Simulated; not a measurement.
Geometry relaxation of ZnSe2 (part 2 of 2)

Continued. System: ZnSe2 (6 atoms in the cell). Method: DFT PBE, scalar-relativistic, plane waves, PAW, no spin polarisation; cutoff 420 eV, 4×4×2 k-mesh, Gaussian smearing of 0.1 eV. The structure was made by a generator, so it may or may not be a known phase.

Geometry of the input (Å; fractional positions):
```
4.0051  0.0000  0.0000
0.0000  4.1900  0.0000
0.0000  0.0000  8.5820
Zn 0.0000  0.5000  0.3912
Zn 0.0000  0.5000  0.6088
Se 0.5000  0.5000  0.6944
Se 0.5000  0.5000  0.3056
Se 0.0000  0.7135  0.0000
Se 0.0000  0.2865  0.0000
```

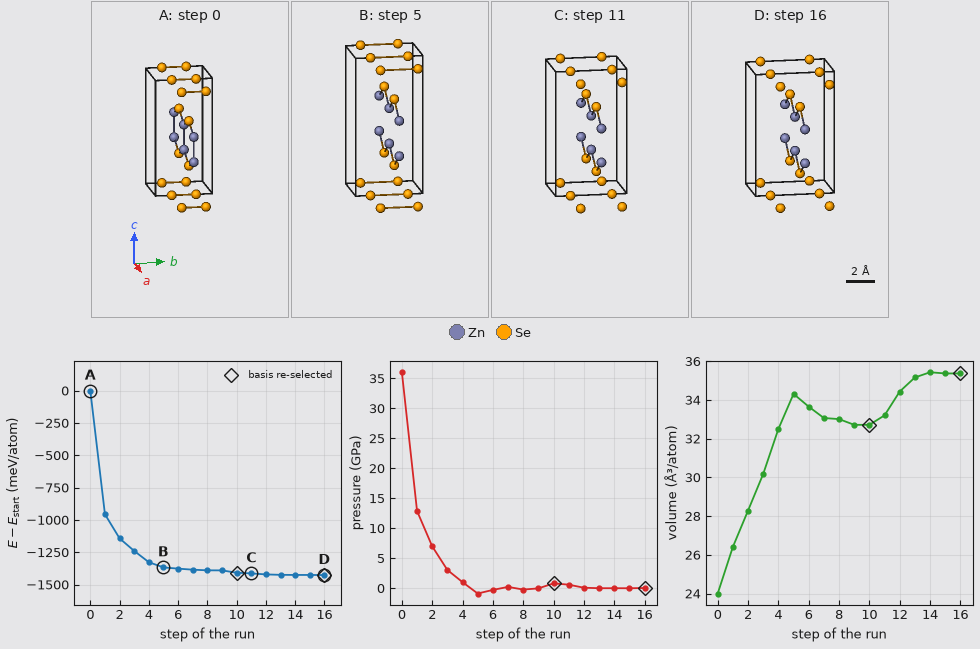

**Figure 1.** Frames of the relaxation (ball-and-stick view of the cell of the calculation, repeated 2 × 1 × 1, seen slightly off an axis) above the curves, on which the letters mark them (the first geometry is step 0 here and step 1 in the log).

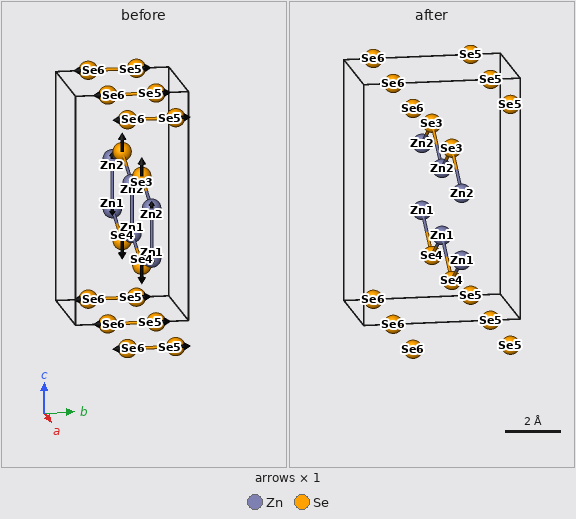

**Figure 2.** Before (left) and after (right) the relaxation, at one scale (ball-and-stick view of the cell of the calculation, repeated 2 × 1 × 1, seen slightly off an axis). The black arrows give the displacements (without the part carried along by the change of the cell), at true length. The largest moves relative to the cell, 0.72 Å, are those of Se3 and Se4. Largest moves by element: Se 0.72 Å, Zn 0.27 Å. Cell: a 4.005 → 4.052 Å (+1.2 %), b 4.190 → 5.801 Å (+38.4 %), c 8.582 → 9.030 Å (+5.2 %). Volume +47.4 %. Among the contacts that change: Se5–Se6 1.789 → 3.612 Å, Zn1–Zn2 1.868 → 2.514 Å, Zn1–Se4 2.133 → 2.366 Å. Near contacts open: Se5–Se6 (1.79 → 3.61 Å). Among the angles that change: Se4–Zn1–Se4 139.7° → 117.8°, Zn1–Se4–Zn1 139.7° → 117.8°. The space group stays Pmmm (No. 47). Over 14 geometry steps the energy falls by 1425 meV per atom. Largest force component: 18 eV/Å at the start, 0.0049 eV/Å at the end. Pressure: 36.03 GPa at the start and 0.04 GPa at the end. 1 further SCF at an unchanged geometry re-selected the plane-wave basis for the new cell. The energy change given includes the shifts at the re-selections in mid-walk, which come without any move. A last SCF at the same geometry on a re-selected plane-wave basis shifts the energy by −1.0 meV per atom. (Atoms are counted from 1 in the order of the input.)

```
basis re-selected at this cell: Δ(F+E_penalty+E_count) = -5.925e-3 eV, ΔP = +0.037 GPa vs the last step (what re-selecting the basis moved, of the pressure what is left beyond the Pulay correction that the steps carried, after the strain that the cell walked since its last selection, with what the two solves' SCF thresholds leave and, on support functions, any second-order correction that the steps lacked; it is no measure of the basis error at this ecutwfc). The dense FFT grid was sized anew with the basis: this SCF ran on 30×40×64 points, the steps before it on 30×36×64, so part of this shift can come from that change (see relax.cell in the input reference). This SCF's stress stands 1.18e-1 GPa from its target on what of the cell is left free (relax.cell.stress_tol is 4.00e-1 GPa) and its largest allowed force component is 4.94e-3 eV/Å (relax.f_tol is 4.00e-2 eV/Å): within both
SCF converged after 7 iterations
Free energy (F): -28513.579080 eV
Harris-Foulkes:  -28513.579080 eV  (|F-HF|=7.18e-9)
Internal energy: -28513.556992 eV  (E = F + TS)
E sigma→0 (E₀):  -28513.568036 eV
Entropy (-TS):   -0.022087 eV (-3.681 meV/atom)
Fermi energy:    3.447370 eV
--- Per-component energies (eV) ---
  E_band       = -1909.386059
  E_kinetic    = 727.314750
  E_local      = -18037.209598  (includes V_loc(G=0)·N_el)
  E_nonlocal   = -1155.178077
  E_hartree    = 8480.062595
  E_xc         = -685.659827
  E_vxc        = -488.649669  (∫ρ·V_xc dr)
  E_paw        = -11299.168646  (= ΣΔE_a)
  E_vpaw       = 84.216293  (= ΣTr[D̂ρ^β])
  E_aug_tail   = -0.003037  (compensation charges beyond the density's cutoff)
  E_ewald      = -6543.715153
  E_smearing   = -0.022087  (= −TS)
  E_closure    = -0.000000  (closes the sum)
  Σ components = -28513.579080   (vs F -28513.579080, Δ=0.00e0)
--- Forces (eV/Å), atoms counted from 1 ---
  atom   1  Zn     0.00000000     0.00000000     0.00494154
  atom   2  Zn     0.00000000     0.00000000    -0.00494154
  atom   3  Se     0.00000000     0.00000000     0.00085481
  atom   4  Se     0.00000000     0.00000000    -0.00085481
  atom   5  Se     0.00000000     0.00292769     0.00000000
  atom   6  Se     0.00000000    -0.00292769     0.00000000
  max |Σ_I F_I| component: 0.00e0 eV/Å
--- Stress (GPa, compression-positive) ---
       -0.009362       0.000000       0.000000
        0.000000       0.117750       0.000000
        0.000000       0.000000       0.003806
  P = ⅓ Tr σ = 0.0374 GPa (0.374 kbar)
--- Band table (eV; the first three rows and the last of 18) ---
  k-point 0: bands = ["-45.1181", "-45.0191", "-45.0087", "-44.9647", "-44.9543", "-44.9501", "-44.9015", "-44.9009", "-44.8954", "-44.8953", "-43.9855", "-43.9855", "-43.9828", "-43.9827", "-43.9185", "-43.9185", "-43.9137", "-43.9137", "-43.8978", "-43.8978", "-11.7341", "-9.3282", "-9.3085", "-7.7273", "-3.8635", "-3.8623", "-3.6204", "-3.6088", "-3.4827", "-3.4274", "-3.4178", "-3.3673", "-3.3142", "-3.2556", "-1.9776", "-0.3010", "-0.0077", "0.5385", "0.9964", "1.5188", "1.6543", "1.8550", "1.9837", "3.6746", "3.9088", "4.0957", "6.1210", "6.6996", "6.9440", "7.4383", "7.9646", "9.1092", "9.3865"]
  k-point 1: bands = ["-45.1181", "-45.0191", "-45.0087", "-44.9647", "-44.9543", "-44.9501", "-44.9015", "-44.9009", "-44.8954", "-44.8953", "-43.9855", "-43.9855", "-43.9828", "-43.9827", "-43.9185", "-43.9185", "-43.9137", "-43.9137", "-43.8978", "-43.8978", "-11.7335", "-9.3580", "-9.2807", "-7.7273", "-3.8587", "-3.8515", "-3.6249", "-3.6167", "-3.4911", "-3.4473", "-3.4178", "-3.3674", "-3.3037", "-3.2604", "-1.7488", "-0.7678", "0.2172", "0.5920", "0.8782", "1.3918", "1.5797", "1.8490", "2.2130", "3.6746", "3.9609", "4.2406", "6.0317", "6.9578", "7.1524", "7.8624", "7.8689", "8.0787", "9.4906"]
  k-point 2: bands = ["-45.1178", "-45.0190", "-45.0087", "-44.9647", "-44.9544", "-44.9504", "-44.9015", "-44.9009", "-44.8954", "-44.8953", "-43.9855", "-43.9855", "-43.9828", "-43.9827", "-43.9185", "-43.9185", "-43.9137", "-43.9137", "-43.8978", "-43.8978", "-11.6645", "-9.4893", "-9.3050", "-7.7456", "-3.8619", "-3.8494", "-3.6202", "-3.6131", "-3.4464", "-3.4226", "-3.4180", "-3.3675", "-3.3167", "-3.2547", "-1.5248", "-0.3551", "-0.2280", "0.6996", "1.0856", "1.6120", "1.7174", "1.8592", "1.8815", "3.5713", "3.7041", "3.7070", "6.1721", "6.4873", "6.5104", "7.1114", "8.3660", "8.9687", "9.7915"]
  k-point 17: bands = ["-45.1175", "-45.0190", "-45.0086", "-44.9648", "-44.9544", "-44.9505", "-44.9013", "-44.9009", "-44.8954", "-44.8953", "-43.9857", "-43.9857", "-43.9826", "-43.9826", "-43.9185", "-43.9185", "-43.9137", "-43.9137", "-43.8977", "-43.8977", "-11.4557", "-9.0420", "-8.9749", "-7.9654", "-3.8884", "-3.5998", "-3.5922", "-3.5607", "-3.4996", "-3.4705", "-3.4420", "-3.2877", "-3.1964", "-3.1309", "-1.9463", "-1.2012", "-0.6682", "-0.3323", "0.2893", "0.3115", "1.2628", "1.8981", "2.1060", "2.7500", "3.6261", "4.1287", "4.9847", "5.8872", "7.1337", "8.6737", "8.7527", "9.5051", "10.6620"]
--- Relaxed structure (15 steps of the walk, 15 accepted, 2 SCFs on fresh bases) ---
  F+E_penalty+E_count = -28513.57907961 eV   max|allowed force component| = 4.942e-3 eV/Å   (the final SCF, on the basis selected at the relaxed cell)
  cell:  # Å, volume = 212.2191 Å³
    - [4.051572060479731, 0.0, 0.0]
    - [0.0, 5.800717745077643, 0.0]
    - [0.0, 0.0, 9.029821241418404]
  atoms:
    - { symbol: Zn, position: [-3.343532527739822e-35, 0.5, 0.36079777022002796] }
    - { symbol: Zn, position: [-7.137878430006362e-36, 0.5, 0.639202229779972] }
    - { symbol: Se, position: [0.5, 0.5, 0.7745052121221386] }
    - { symbol: Se, position: [0.5, 0.5, 0.22549478787786117] }
    - { symbol: Se, position: [-5.372192713110049e-35, 0.8113650252919156, 1.3475738335257167e-19] }
    - { symbol: Se, position: [6.950039523953563e-35, 0.18863497470808463, 1.3475738335257167e-19] }
```

### Trajectory as extended XYZ (Å, eV, eV/Å), 17 frames, from step=1 to step=17
```
6
Lattice="4.0051 0.0000 0.0000 0.0000 4.1900 0.0000 0.0000 0.0000 8.5820" Properties=species:S:1:pos:R:3:forces:R:3 step=1 energy=-28505.02277 pressure_GPa=36.03
Zn    0.0000    2.0950    3.3570    0.0000   0.0000  -8.1103
Zn    0.0000    2.0950    5.2250    0.0000   0.0000   8.1103
Se    2.0026    2.0950    5.9592    0.0000   0.0000   3.2669
Se    2.0026    2.0950    2.6228    0.0000   0.0000  -3.2669
Se    0.0000    2.9895    0.0000    0.0000  17.8784   0.0000
Se    0.0000    1.2006    0.0000    0.0000 -17.8784   0.0000
6
Lattice="4.0800 0.0000 0.0000 0.0000 4.3941 0.0000 0.0000 0.0000 8.8395" Properties=species:S:1:pos:R:3:forces:R:3 step=2 energy=-28510.75760 pressure_GPa=12.89
Zn    0.0000    2.1970    3.3715    0.0000   0.0000  -2.4152
Zn    0.0000    2.1970    5.4679    0.0000   0.0000   2.4152
Se    2.0400    2.1970    6.2715    0.0000   0.0000   1.7010
Se    2.0400    2.1970    2.5679    0.0000   0.0000  -1.7010
Se    0.0000    3.2594    0.0000    0.0000   2.6987   0.0000
Se    0.0000    1.1347    0.0000    0.0000  -2.6987   0.0000
6
Lattice="4.1242 0.0000 0.0000 0.0000 4.4459 0.0000 0.0000 0.0000 9.2565" Properties=species:S:1:pos:R:3:forces:R:3 step=3 energy=-28511.87531 pressure_GPa=6.99
Zn    0.0000    2.2230    3.5186    0.0000   0.0000  -1.2738
Zn    0.0000    2.2230    5.7379    0.0000   0.0000   1.2738
Se    2.0621    2.2230    6.6480    0.0000   0.0000   0.8403
Se    2.0621    2.2230    2.6085    0.0000   0.0000  -0.8403
Se    0.0000    3.3269    0.0000    0.0000   0.9914   0.0000
Se    0.0000    1.1191    0.0000    0.0000  -0.9914   0.0000
6
Lattice="4.1242 0.0000 0.0000 0.0000 4.5386 0.0000 0.0000 0.0000 9.6740" Properties=species:S:1:pos:R:3:forces:R:3 step=4 energy=-28512.45892 pressure_GPa=3.05
Zn    0.0000    2.2693    3.6636    0.0000   0.0000  -0.6992
Zn    0.0000    2.2693    6.0104    0.0000   0.0000   0.6992
Se    2.0621    2.2693    7.0542    0.0000   0.0000   0.1454
Se    2.0621    2.2693    2.6198    0.0000   0.0000  -0.1454
Se    0.0000    3.4163    0.0000    0.0000   0.4514   0.0000
Se    0.0000    1.1223    0.0000    0.0000  -0.4514   0.0000
6
Lattice="4.0774 0.0000 0.0000 0.0000 4.7481 0.0000 0.0000 0.0000 10.0726" Properties=species:S:1:pos:R:3:forces:R:3 step=5 energy=-28512.98171 pressure_GPa=1.02
Zn    0.0000    2.3741    3.7944    0.0000   0.0000  -0.2018
Zn    0.0000    2.3741    6.2782    0.0000   0.0000   0.2018
Se    2.0387    2.3741    7.3806    0.0000   0.0000   0.1338
Se    2.0387    2.3741    2.6920    0.0000   0.0000  -0.1338
Se    0.0000    3.6209    0.0000    0.0000   2.0933   0.0000
Se    0.0000    1.1272    0.0000    0.0000  -2.0933   0.0000
6
Lattice="4.0576 0.0000 0.0000 0.0000 4.9531 0.0000 0.0000 0.0000 10.2441" Properties=species:S:1:pos:R:3:forces:R:3 step=6 energy=-28513.22320 pressure_GPa=-0.88
Zn    0.0000    2.4766    3.8100    0.0000   0.0000   0.0698
Zn    0.0000    2.4766    6.4341    0.0000   0.0000  -0.0698
Se    2.0288    2.4766    7.5846    0.0000   0.0000   0.0102
Se    2.0288    2.4766    2.6595    0.0000   0.0000  -0.0102
Se    0.0000    3.8552    0.0000    0.0000   0.5173   0.0000
Se    0.0000    1.0979    0.0000    0.0000  -0.5173   0.0000
6
Lattice="4.0497 0.0000 0.0000 0.0000 4.9708 0.0000 0.0000 0.0000 10.0315" Properties=species:S:1:pos:R:3:forces:R:3 step=7 energy=-28513.27999 pressure_GPa=-0.28
Zn    0.0000    2.4854    3.6968    0.0000   0.0000   0.1682
Zn    0.0000    2.4854    6.3347    0.0000   0.0000  -0.1682
Se    2.0248    2.4854    7.4960    0.0000   0.0000  -0.0249
Se    2.0248    2.4854    2.5354    0.0000   0.0000   0.0249
Se    0.0000    3.8831    0.0000    0.0000   0.1556   0.0000
Se    0.0000    1.0877    0.0000    0.0000  -0.1556   0.0000
6
Lattice="4.0604 0.0000 0.0000 0.0000 5.0437 0.0000 0.0000 0.0000 9.6882" Properties=species:S:1:pos:R:3:forces:R:3 step=8 energy=-28513.32875 pressure_GPa=0.22
Zn    0.0000    2.5219    3.5403    0.0000   0.0000   0.2824
Zn    0.0000    2.5219    6.1479    0.0000   0.0000  -0.2824
Se    2.0302    2.5219    7.2780    0.0000   0.0000   0.1013
Se    2.0302    2.5219    2.4102    0.0000   0.0000  -0.1013
Se    0.0000    3.9549    0.0000    0.0000   0.1302   0.0000
Se    0.0000    1.0888    0.0000    0.0000  -0.1302   0.0000
6
Lattice="4.1261 0.0000 0.0000 0.0000 5.1174 0.0000 0.0000 0.0000 9.3807" Properties=species:S:1:pos:R:3:forces:R:3 step=9 energy=-28513.35882 pressure_GPa=-0.22
Zn    0.0000    2.5587    3.4254    0.0000   0.0000  -0.0077
Zn    0.0000    2.5587    5.9553    0.0000   0.0000   0.0077
Se    2.0631    2.5587    7.0837    0.0000   0.0000   0.0253
Se    2.0631    2.5587    2.2970    0.0000   0.0000  -0.0253
Se    0.0000    4.0295    0.0000    0.0000   0.0190   0.0000
Se    0.0000    1.0879    0.0000    0.0000  -0.0190   0.0000
6
Lattice="4.1156 0.0000 0.0000 0.0000 5.1356 0.0000 0.0000 0.0000 9.2874" Properties=species:S:1:pos:R:3:forces:R:3 step=10 energy=-28513.36124 pressure_GPa=-0.02
Zn    0.0000    2.5678    3.3828    0.0000   0.0000  -0.0036
Zn    0.0000    2.5678    5.9046    0.0000   0.0000   0.0036
Se    2.0578    2.5678    7.0443    0.0000   0.0000  -0.0085
Se    2.0578    2.5678    2.2431    0.0000   0.0000   0.0085
Se    0.0000    4.0477    0.0000    0.0000   0.0267   0.0000
Se    0.0000    1.0879    0.0000    0.0000  -0.0267   0.0000
6
Lattice="4.1156 0.0000 0.0000 0.0000 5.1356 0.0000 0.0000 0.0000 9.2874" Properties=species:S:1:pos:R:3:forces:R:3 step=11 energy=-28513.47081 pressure_GPa=0.81
Zn    0.0000    2.5678    3.3828    0.0000   0.0000  -0.0024
Zn    0.0000    2.5678    5.9046    0.0000   0.0000   0.0024
Se    2.0578    2.5678    7.0443    0.0000   0.0000  -0.0180
Se    2.0578    2.5678    2.2431    0.0000   0.0000   0.0180
Se    0.0000    4.0477    0.0000    0.0000   0.0369   0.0000
Se    0.0000    1.0879    0.0000    0.0000  -0.0369   0.0000
6
Lattice="4.1221 0.0000 0.0000 0.0000 5.2230 0.0000 0.0000 0.0000 9.2536" Properties=species:S:1:pos:R:3:forces:R:3 step=12 energy=-28513.50182 pressure_GPa=0.60
Zn    0.0000    2.6115    3.3672    0.0000   0.0000  -0.0190
Zn    0.0000    2.6115    5.8863    0.0000   0.0000   0.0190
Se    2.0610    2.6115    7.0264    0.0000   0.0000  -0.0047
Se    2.0610    2.6115    2.2272    0.0000   0.0000   0.0047
Se    0.0000    4.1369    0.0000    0.0000  -0.1174   0.0000
Se    0.0000    1.0861    0.0000    0.0000   0.1174   0.0000
6
Lattice="4.0907 0.0000 0.0000 0.0000 5.4325 0.0000 0.0000 0.0000 9.2972" Properties=species:S:1:pos:R:3:forces:R:3 step=13 energy=-28513.54804 pressure_GPa=0.09
Zn    0.0000    2.7162    3.3822    0.0000   0.0000   0.0188
Zn    0.0000    2.7162    5.9150    0.0000   0.0000  -0.0188
Se    2.0454    2.7162    7.0745    0.0000   0.0000   0.0312
Se    2.0454    2.7162    2.2227    0.0000   0.0000  -0.0312
Se    0.0000    4.3368    0.0000    0.0000   0.1506   0.0000
Se    0.0000    1.0957    0.0000    0.0000  -0.1506   0.0000
6
Lattice="4.0644 0.0000 0.0000 0.0000 5.6420 0.0000 0.0000 0.0000 9.2003" Properties=species:S:1:pos:R:3:forces:R:3 step=14 energy=-28513.56807 pressure_GPa=0.01
Zn    0.0000    2.8210    3.3329    0.0000   0.0000   0.0330
Zn    0.0000    2.8210    5.8674    0.0000   0.0000  -0.0330
Se    2.0322    2.8210    7.0619    0.0000   0.0000   0.0208
Se    2.0322    2.8210    2.1384    0.0000   0.0000  -0.0208
Se    0.0000    4.5481    0.0000    0.0000   0.0003   0.0000
Se    0.0000    1.0939    0.0000    0.0000  -0.0003   0.0000
6
Lattice="4.0529 0.0000 0.0000 0.0000 5.7903 0.0000 0.0000 0.0000 9.0590" Properties=species:S:1:pos:R:3:forces:R:3 step=15 energy=-28513.57286 pressure_GPa=0.01
Zn    0.0000    2.8951    3.2722    0.0000   0.0000  -0.0014
Zn    0.0000    2.8951    5.7868    0.0000   0.0000   0.0014
Se    2.0264    2.8951    7.0042    0.0000   0.0000   0.0098
Se    2.0264    2.8951    2.0548    0.0000   0.0000  -0.0098
Se    0.0000    4.6974    0.0000    0.0000  -0.0584   0.0000
Se    0.0000    1.0928    0.0000    0.0000   0.0584   0.0000
6
Lattice="4.0516 0.0000 0.0000 0.0000 5.8007 0.0000 0.0000 0.0000 9.0298" Properties=species:S:1:pos:R:3:forces:R:3 step=16 energy=-28513.57315 pressure_GPa=0.00
Zn    0.0000    2.9004    3.2579    0.0000   0.0000   0.0056
Zn    0.0000    2.9004    5.7719    0.0000   0.0000  -0.0056
Se    2.0258    2.9004    6.9936    0.0000   0.0000   0.0024
Se    2.0258    2.9004    2.0362    0.0000   0.0000  -0.0024
Se    0.0000    4.7065    0.0000    0.0000   0.0003   0.0000
Se    0.0000    1.0942    0.0000    0.0000  -0.0003   0.0000
6
Lattice="4.0516 0.0000 0.0000 0.0000 5.8007 0.0000 0.0000 0.0000 9.0298" Properties=species:S:1:pos:R:3:forces:R:3 step=17 energy=-28513.57908 pressure_GPa=0.04
Zn    0.0000    2.9004    3.2579    0.0000   0.0000   0.0049
Zn    0.0000    2.9004    5.7719    0.0000   0.0000  -0.0049
Se    2.0258    2.9004    6.9936    0.0000   0.0000   0.0009
Se    2.0258    2.9004    2.0362    0.0000   0.0000  -0.0009
Se    0.0000    4.7065    0.0000    0.0000   0.0029   0.0000
Se    0.0000    1.0942    0.0000    0.0000  -0.0029   0.0000
```

Time and hardware: the PBE cell relaxation behind this (6 atoms in its input) took 90 s (wall time) on one thread of Intel Xeon 6975P-C (Granite Rapids), with a peak memory of 0.56 GiB. Command: `dft run input.yaml --threads 1 --pin off --max-ram 2560MiB --backend cpu --events-out ev --progress --plain --runs-dir out`. The host was shared with other jobs. The program was a development build.
